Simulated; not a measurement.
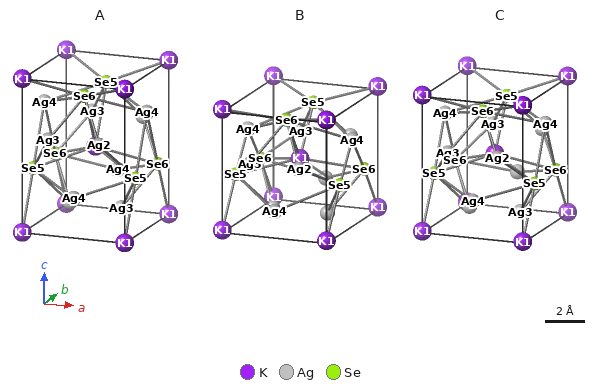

3 geometries from one relaxation of crystalline KAg$_{3}$Se$_{2}$ (built on the PrCu3Pd2-44 type type), in shuffled order. A ball-and-stick model of the conventional cell (2 times the calculation's cell), seen slightly off an axis. Lengths and directions refer to the drawn axes.

These are results of DFT, PBEsol, plane waves, PAW, not measurements. (plane-wave cutoff 420 eV; k-point mesh 6 × 6 × 6; occupations fermi dirac; smearing width 0.03 eV; no spin polarisation; cell and atoms relaxed; force threshold 0.01 eV/Å; at most 120 steps)

Order the frames from highest to lowest energy.

A, C, B. They are steps 0, 3, 14, at +151 meV per atom, +62.8 meV per atom relative to the last. After 11 accepted moves (14 points after the start) the energy has fallen by 151 meV per atom. The largest force component goes from 0.35 to 0.0074 eV/Å. The pressure goes from −5.08 to 0.01 GPa. The line search rejected the trial step at point 5 of the run, counted from 0. At 2 points the geometry stayed and the basis and grid were re-selected for the new cell (energy shift of 1.3 meV per atom at most each time). The largest moves relative to the cell, 0.26 Å, are those of Se5 and Se6. Se5 goes along [0 1 3]. By element the largest moves are Se 0.26 Å, Ag 0.24 Å, K 0.13 Å. The drawn cell changes as follows: a 5.696 → 5.795 Å (+1.7 %), b 6.202 → 7.205 Å (+16.2 %), c 8.236 → 6.467 Å (−21.5 %); the volume changes by −7.2 %. Near-neighbour distances that change, for instance: Ag4–Se5 3.521 → 2.631 Å, Se5–Se6 3.077 → 3.770 Å, Ag2–Ag4 3.303 → 2.766 Å, K1–Ag4 3.540 → 3.169 Å. Bond angles that change, for instance: Se5–Ag3–Se6 63.7° → 89.1°, Se5–Ag3–Se6 116.4° → 98.9°, Se5–Ag3–Se5 178.9° → 162.3°. The space group stays Imm2 (No. 44). Cost: 4.6 min on 2 threads of Arm Neoverse V2, with other jobs on the host, peak memory 0.59 GiB.
